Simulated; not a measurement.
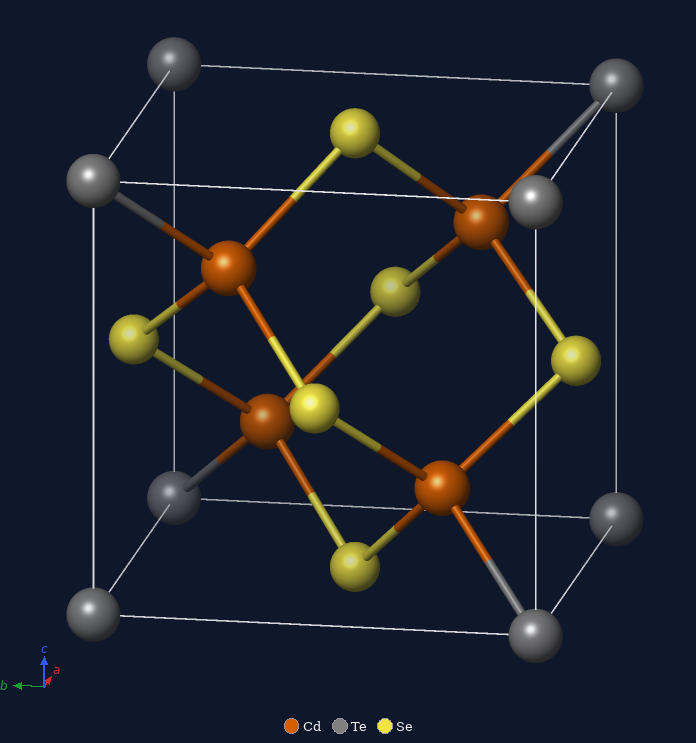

This ball-and-stick model is shown from a general direction. One conventional unit cell is framed, with atoms on its boundary repeated.

Cd4TeSe3, space group P-43m (No. 215), a = 6.30 Å, b = 6.30 Å, c = 6.30 Å, α = 90.00°, β = 90.00°, γ = 90.00°.

The numbers come from DFT r2SCAN, scalar-relativistic, plane waves, PAW, using E_cut = 500 eV, a 6×6×6 k-point grid, Gaussian smearing of 0.02 eV, no spin polarisation.

Classify it as metallic or gapped, with the value.

A semiconductor at this level, with a gap of 0.89 eV on the k-mesh (the true edges may lie between mesh points, so the gap can be somewhat smaller).

Provenance: a structure type filled with these elements by a generator (whether the compound takes this form wasn't checked). Earlier steps of the study, as a rule a relaxation of our own, may have changed the cell and positions, so they can lie some per cent off the listed ones. It was run through an electronic-structure code as a DFT input.

The run behind this (8 atoms in its input, 3 SCF iterations) took 3.4 min on one thread of Intel Xeon at 2.5 GHz (Skylake/Cascade Lake), with a peak memory of 1.1 GiB. The host was shared, and the program was a development build.
